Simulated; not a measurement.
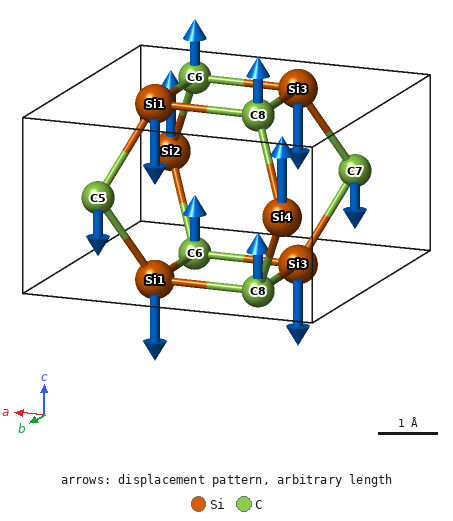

One vibrational mode of solid SiC (a generated structure) at the zone centre. Displacements are drawn as blue arrows; their common scale and sign are arbitrary. Style: ball-and-stick. Shown: the cell of the calculation, from a free direction.

These are results of an electronic-structure code, DFT PBE, scalar-relativistic, plane waves, PAW, not measurements. (plane-wave cutoff 420 eV; k-point mesh 6 × 6 × 10; occupations fixed; no spin polarisation)

Frequencies are those without the non-analytic (LO–TO) term.

Describe the mode and give its frequency.

Answer. This is the B₁u mode at 10.8 THz, optical level 3 of 16, counted from below, silent by symmetry (neither infrared- nor Raman-active). All motion is along c; atoms of one kind move against one another, with no net shift of any sublattice; it mainly bends the C–Si bonds; the kinetic energy is shared as Si 83 %, C 17 %.

Cost: the PBE phonon run behind this needed 6.1 min of wall time on one thread of Arm Neoverse V2, with a peak memory of 1.7 GiB. The host was shared, so the time is rough. The program was a development build.
